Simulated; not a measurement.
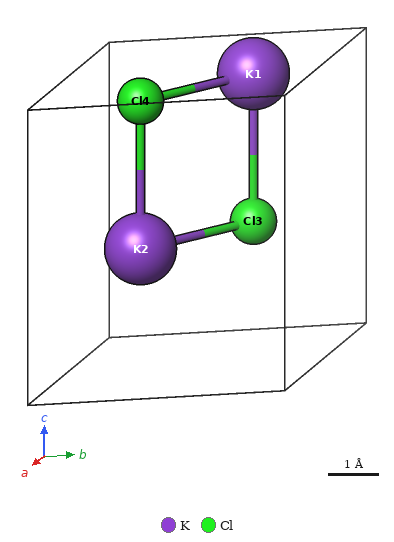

The input geometry (ball-and-stick view of the cell of the calculation, seen slightly off an axis; atoms are numbered from 1 in the order of the input). Near neighbours in the crystal (not all of them lie inside the picture): K has 5 Cl at 3.09 to 3.12 Å; Cl has 5 K at 3.09 to 3.12 Å.

KCl: single-point calculation (part 1 of 2)

KCl (P6₃/mmc, 4 atoms in the cell), computed with DFT, HSE06, plane waves, PAW, no spin polarisation (unnamed code).

The structure was built on a prototype by a generator. The geometry comes from this level: r2SCAN. Figures and captions count atoms from 1; the log counts them from 0 in places.

Input:
```yaml
crystal:
  lattice:
    - [5.3438034984, 0.0, 0.0]
    - [-2.6719017492, 4.6278695824, 0.0]
    - [0.0, 0.0, 6.2391671764]
  atoms:
    - { symbol: K, position: [0.3333333333, 0.6666666667, -0.0625] }
    - { symbol: K, position: [0.6666666667, 0.3333333333, 0.4375] }
    - { symbol: Cl, position: [0.3333333333, 0.6666666667, 0.4375] }
    - { symbol: Cl, position: [0.6666666667, 0.3333333333, 0.9375] }
kpoints:
  mp_grid: { grid: [6, 6, 2] }
hamiltonian:
  xc: hse06
scf:
  occupations: { method: fixed }
  n_extra_bands: 5
output:
  forces: true
  stress: true
  eigenvalues: true
  write_density: true
  write_potential: true
  elf: true
  volumetric_format: npy
```

Run as:
```bash
dft run input.yaml --threads 4 --pin off --max-ram 3686MiB --backend cpu --events-out ev --progress --plain --runs-dir out
```

Output:
```
Warning: output.stress: scf.convergence.dr2_threshold = 1e-7 eV (the SCF's general default) is looser than the 4e-10 eV advised for a printed stress (1e-10 eV for each atom of the cell: 4). What an SCF threshold leaves in a stress goes as its square root, and in the free energy as the threshold itself, and one threshold admits the most on a small cell: of the crystals measured, under no hybrid functional and no lock of the moments, on runs that ended without the residual-converged pass, on stresses that held no estimate of that error, the worst erred by over 100 MPa in a component at 1e-7 eV an atom and by under 5 at 1e-10. Set scf.convergence.dr2_threshold to 4e-10 eV or tighter. The threshold is an SCF's pass mark: one that does not reach it within its budget of iterations ends unconverged, or closes short of it on a stop that the run arms, and scf.convergence.dr2_threshold's page says what that costs each kind of run
Warning: output.stress: scf.exx.energy_threshold = 1e-6 eV is looser than the 4e-8 eV advised for a stress under a hybrid functional (1e-8 eV for each atom of the cell: 4). Every SCF of the exchange loop can meet its threshold on dr2 while the loop round them stops early: no threshold on dr2 bounds what that leaves in the stress. Set scf.exx.energy_threshold to 4e-8 eV or tighter. The threshold is the loop's pass mark: a loop that does not reach it within its budget of cycles ends unconverged, and scf.exx.energy_threshold's page has the law
scf.n_extra_bands = 5 over 16 filled bands (N_el = 32.0): the run solves 21 bands
Engine: dft, aarch64-unknown-linux-gnu
Pseudopotentials: kind: paw
Pseudopotential: K, paw, valence charge 9, recommended cutoff 420 eV (normal), K.paw
Pseudopotential: Cl, paw, valence charge 7, recommended cutoff 420 eV (normal), Cl.paw
Functional definition: HSE06
  parameter a = 0.25
  parameter omega = 0.11/bohr
  exchange = pbe_x - a*pbe_x_sr(omega) + a*exact_x_sr(omega)
  correlation = pbe_c
davidson cushion auto → on  (no smearing: the cushion is to keep the highest requested band from converging to the state above it; pin scf.eigensolver.cushion to override)
Crystal: 4 atoms, lattice volume = 154.297 Å³
Basis set: ecut = 420 eV, 3015 PW (Γ), exchange–correlation on 72×72×90 points (8 copies of the dense FFT grid, shifted against one another)
Bands: 21, of which v1, the nominal top of the filled ones, is band 16 counted from 1 (15 counted from 0)
Symmetry: 24 space group operations
Space group: P63/mmc (ITA 194), of the structure as read, at distance tolerance 5.4e-5 Å
k-points: 14 of 72
Non-local potential: K, projectors of the file, l = 0: 3, l = 1: 2, l = 2: 2
Non-local potential: Cl, projectors of the file, l = 0: 2, l = 1: 2, l = 2: 2
PAW form: soft (Blöchl's): semilocal exchange-correlation on the pseudo side does not see the compensation charge
PAW frozen core: K, regenerated for the run's functional, and the local potential with it (the file was generated under x = pbe(κ = 0.804, μ = 0.2195149727645171), c = pbe(β = 0.06672455060314922))
PAW frozen core: Cl, regenerated for the run's functional, and the local potential with it (the file was generated under x = pbe(κ = 0.804, μ = 0.2195149727645171), c = pbe(β = 0.06672455060314922))
PAW one-centre angular grid: K, 110 points (default); XC on 64 Gauss nodes
PAW one-centre angular grid: Cl, 110 points (default); XC on 64 Gauss nodes
Initial density: superposition of atomic densities (neutral atoms: chi_scale 0, normalization atom), corrected by the library's trained network
Initial wavefunctions: pseudopotential atomic-orbital guess
Functional: x = pbe(κ = 0.804, μ = 0.2195149727645171), c = pbe(β = 0.06672455060314922), warm-up for x = pbe(κ = 0.804, μ = 0.2195149727645171) + 0.25 (exact − pbe) at short range (hse, ω = 0.20786987370883472 Å⁻¹), c = pbe(β = 0.06672455060314922); HSE06 as pw.x's `hse` composes it (authors' and Libxc's form: `xc: wpbeh`)
SCF iter   1: F=—  HF=-5242.270450 eV  |F-HF|=—  |Δ(HF+E_count)|=         —  Δρ=5.87e-4  dr2=5.59e-4  ethr=1.77e-3  ⟨swp⟩=3.4  Hψ=2296  notcnv=0
preconditioner: auto → none  [insulator: Δε(μ)=4.751 eV  Ē_g=14.260 eV  n_scr=22 (ndim 8)  ℏωp=15.8 eV  f_vac=0.253]
SCF iter   2: F=-5242.270825 eV  HF=-5242.270765 eV  |F-HF|=5.97e-5  |Δ(HF+E_count)|=   3.15e-4  Δρ=1.57e-4  dr2=6.02e-5  ethr=1.75e-6  ⟨swp⟩=6.7  Hψ=1164  notcnv=0  defer=12
SCF 1 stopped early in 2 iterations: F = -5242.270825 eV  dr2 = 6.02e-5
  greatest PAW one-centre occupation: 0.987 electrons in one spin orbital (limit 2), on the K atom at site 1 (counted from 0), in its partial waves of l = 0
Initial density: handed on by an earlier stage of this run
Initial wavefunctions: those handed on with the density
Functional: x = pbe(κ = 0.804, μ = 0.2195149727645171) + 0.25 (exact − pbe) at short range (hse, ω = 0.20786987370883472 Å⁻¹), c = pbe(β = 0.06672455060314922); HSE06 as pw.x's `hse` composes it (authors' and Libxc's form: `xc: wpbeh`)
Exchange kernel: α = 0.2500, screened, ω = 0.2079 Å⁻¹, Wigner–Seitz truncation, v(0) = 1027.4581 eV·Å³, q-mesh 6×6×2, nearest image of the exchange supercell L = 12.48 Å, pair-density grid 27×27×32, without the augmentation charges, whose exchange is taken in its separable form by FFT convolution over the k-point mesh (sized by the pseudopotential files, 32×32×45 at the most), smooth part of the exact exchange by density-matrix convolution
Frozen-core exchange: fock
SCF iter   1: F=—  HF=-5245.594596 eV  |F-HF|=—  |Δ(HF+E_count)|=         —  Δρ=2.40e-3  dr2=7.83e-3  ethr=1.88e-6  ⟨swp⟩=9.8  Hψ=1741  notcnv=0
preconditioner: auto → none  [insulator: Δε(μ)=6.047 eV  Ē_g=16.132 eV  n_scr=22 (ndim 8)  ℏωp=15.8 eV  f_vac=0.253]
SCF iter   2: F=—  HF=-5245.592256 eV  |F-HF|=—  |Δ(HF+E_count)|=   2.34e-3  Δρ=1.13e-3  dr2=1.36e-3  ethr=1.88e-6  ⟨swp⟩=4.9  Hψ=1036  notcnv=0  defer=3
SCF iter   3: F=—  HF=-5245.595373 eV  |F-HF|=—  |Δ(HF+E_count)|=   3.12e-3  Δρ=3.55e-4  dr2=2.90e-4  ethr=1.88e-6  ⟨swp⟩=5.1  Hψ=1024  notcnv=0  defer=19
iter 4 solved again at ethr=2.55e-9 eV; its pass at ethr=8.76e-7 eV (dr2=8.16e-7 eV) is discarded
SCF iter   4: F=-5245.595275 eV  HF=-5245.595276 eV  |F-HF|=9.94e-7  |Δ(HF+E_count)|=   9.68e-5  Δρ=3.20e-5  dr2=3.12e-6  ethr=2.55e-9  ⟨swp⟩=5.5  Hψ=1841  notcnv=0  defer=8
SCF 2 stopped early in 4 iterations: F = -5245.595275 eV  dr2 = 3.12e-6
  greatest PAW one-centre occupation: 0.989 electrons in one spin orbital (limit 2), on the K atom at site 1 (counted from 0), in its partial waves of l = 0
hybrid outer 1: dexx = +3.756e-3 eV, tail = 1.33e-5 eV
Exchange kernel: α = 0.2500, screened, ω = 0.2079 Å⁻¹, Wigner–Seitz truncation, v(0) = 1027.4581 eV·Å³, q-mesh 6×6×2, nearest image of the exchange supercell L = 12.48 Å, pair-density grid 27×27×32, without the augmentation charges, whose exchange is taken in its separable form by FFT convolution over the k-point mesh (sized by the pseudopotential files, 32×32×45 at the most), smooth part of the exact exchange by density-matrix convolution
Frozen-core exchange: fock
SCF iter   1: F=—  HF=-5245.595328 eV  |F-HF|=—  |Δ(HF+E_count)|=         —  Δρ=3.50e-5  dr2=1.75e-6  ethr=2.07e-7  ⟨swp⟩=5.9  Hψ=906  notcnv=0
preconditioner: auto → none  [insulator: Δε(μ)=6.017 eV  Ē_g=16.127 eV  n_scr=22 (ndim 8)  ℏωp=15.8 eV  f_vac=0.263]
SCF iter   2: F=—  HF=-5245.595328 eV  |F-HF|=—  |Δ(HF+E_count)|=   4.39e-7  Δρ=1.14e-5  dr2=1.06e-7  ethr=5.35e-9  ⟨swp⟩=4.3  Hψ=856  notcnv=0
SCF iter   3: F=—  HF=-5245.595328 eV  |F-HF|=—  |Δ(HF+E_count)|=   4.20e-7  Δρ=4.00e-6  dr2=2.97e-8  ethr=2.41e-10  ⟨swp⟩=6.3  Hψ=1162  notcnv=0  defer=26
SCF iter   4: F=-5245.595328 eV  HF=-5245.595328 eV  |F-HF|=8.64e-11  |Δ(HF+E_count)|=   9.21e-9  Δρ=4.44e-7  dr2=6.74e-10  ethr=9.07e-11  ⟨swp⟩=3.7  Hψ=831  notcnv=0  defer=2
SCF 3 converged in 4 iterations: F = -5245.595328 eV  dr2 = 6.74e-10
  Residual-converged pass: ⟨swp⟩=2.9  Hψ=630  notcnv=0  max |occ|·‖R‖ = 2.4e-6 eV (tolerance 2.4e-6 eV)  dr2=6.69e-10  dr2_onsite=1.67e-11  max |Δocc| = 0.0e0
```

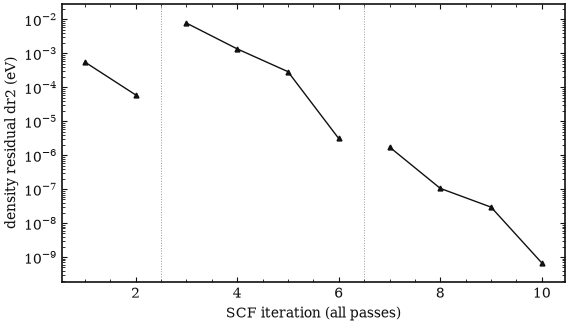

Convergence of the self-consistent field: density residual dr2 against the SCF iteration. The run starts with a semilocal functional; after that each stretch between dotted lines is one SCF of the hybrid functional between two exact rebuilds of the exchange operator by the outer loop. Early passes are stopped at a loose threshold. The passes take 2, 4 and 4 iterations.

```
hybrid outer 2: dexx = +5.597e-7 eV, tail = 6.25e-9 eV, Δε = 1.03e-3 eV (about 2.35e-5 eV left of the loop's levels)
the search or the solves at the SCF's close seem to have found levels that the self-consistency loop had missed (the run counts 1). By its estimate they hold under 1e-12 electrons; where the run keeps them, the occupations were computed again with them
WARN: The input density's exchange-correlation potential varies sharply where the density is thin. Do not read a vacuum level from v_tot or v_xc, or from such a field of the output density. On a cell that repeats whose density bears no net charge and no dipole along the vacuum's axis use v_es (v_loc + v_h of the components); under efield.dipole_correction with no amplitude use v_es + v_field, which holds any external_charges[].barrier, or the levels of the report's work_function block, which leave it out; under a non-zero efield.amplitude the vacuum is tilted and has no level; on a cell that repeats and bears such a dipole with no correction it is tilted too, and efield.dipole_correction with no amplitude gives each side of its ramp a level where efield: is served; in a cell that repeats whose density bears a net charge (total_charge, or a fill off its count) it is curved and has none; of a slab under crystal.periodic whose density bears no net charge use v_es, which has a level on each side, short of where the two are joined; of another it falls or rises all the way out and has none; of a slab beside external_charges read slab_vacuum_level instead, which it has where they leave it neutral. The grid or the basis barely resolves most such structure, and the values can differ between equally converged runs; as a rule a tighter scf.convergence.dr2_threshold does not remove it. Where the density itself ripples (under the LDA too) a higher basis.ecutwfc lessens it. The files hold the spikes' plane waves up to the density's cutoff. Files: v_tot and the like, and their columns of v_z.tsv (output.write_potential); v_xc and the like, and their columns of v_comp_z.tsv (output.write_potential_components); where files of the output density stand in their place, no point of their own thin density is over the threshold below, and this is of outcome.potential() and, of a run that writes arrays (npy), the arrays of these names. Measured: with its Gaussian average of σ = 0.25 Å subtracted twice, the exchange-correlation potential is over 0.1 eV at 82 of the grid points where the equally averaged density (valence and model cores) is under 1e-3 e/Å³, and 2.27 eV at the most among them, at an averaged density of 8.7e-4 e/Å³. See output.write_potential in the manual, Limitations
hybrid SCF converged: 2 outer / 8 inner (+2 warm-up), last move |dexx| = 5.60e-7 eV, tail = 6.25e-9 eV
Stability not checked: this state was not tested for a lower state beside it, because the functional holds exact exchange (a hybrid, or Hartree-Fock), whose exchange loop this test does not read (fock_operator; see scf.lower_state_search)
Free energy (F): -5245.595328 eV
Frozen-core exchange: fock
Harris-Foulkes:  -5245.595328 eV  (|F-HF|=8.64e-11)
Internal energy: -5245.595328 eV  (E = F + TS)
E sigma→0 (E₀):  -5245.595328 eV
```

Timing: the HSE06 single point behind this (4 atoms in its input) took 30 s of wall time on 4 threads (processor not recorded). The unnamed code was a development build.
